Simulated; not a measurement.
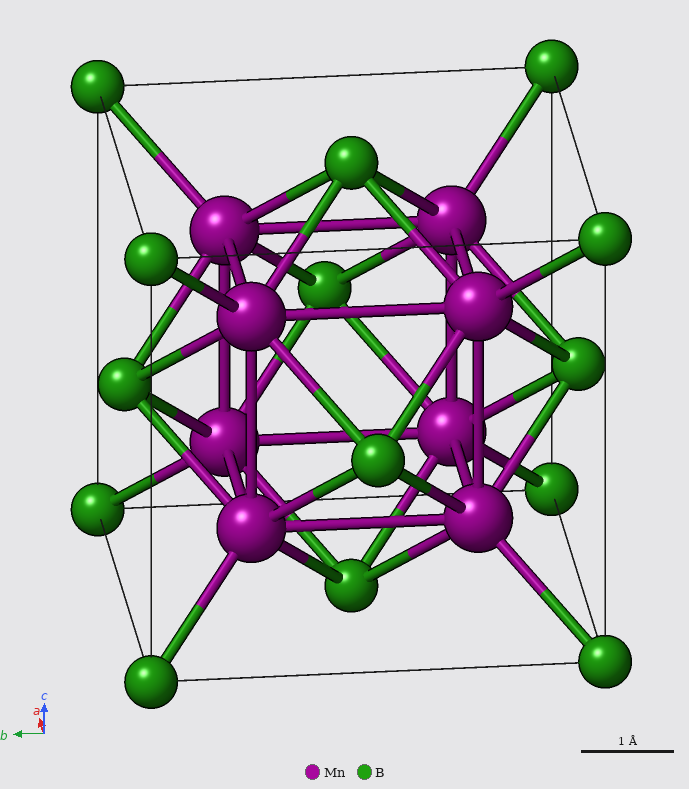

The crystal in a ball-and-stick representation, seen from a general direction. The conventional unit cell is drawn as a box.

Mn$_{2}$B, space group Fm-3m (No. 225), a = 4.99 Å, b = 4.99 Å, c = 4.99 Å, α = 90.00°, β = 90.00°, γ = 90.00°.

Setup: DFT PBEsol, scalar-relativistic, plane waves, PAW; a 420 eV plane-wave basis, k-points about 0.18 Å⁻¹ apart, Gaussian smearing of 0.05 eV, collinear spins. The state is ferromagnetic, in a cell of 3 atoms.

Does it come out as a metal, or with a gap?

Answer. No gap: in this calculation bands cross the Fermi level.

How far is the cell from zero pressure?

Answer. The computed pressure is -7.5 GPa (stretched: it would shrink).

Starting structure: a structure type filled with these elements by a generator (whether the compound takes this form wasn't checked). The cell was then strained or its atoms displaced on purpose. It went into a calculation with the program.

At this level of theory the cell isn't at rest (stretched, at -8 GPa), so its distances can differ from those at equilibrium, the more so the softer the solid, and its magnetic state may change on relaxation.

Timing: the PBEsol single point behind this (3 atoms in its input) needed 5.7 s of wall time on 4 threads (processor not recorded). Launch command: `dft run input.yaml --threads 4 --pin off --max-ram 4096MiB --backend cpu --events-out ev --progress --plain --runs-dir out`. The program was a development build.
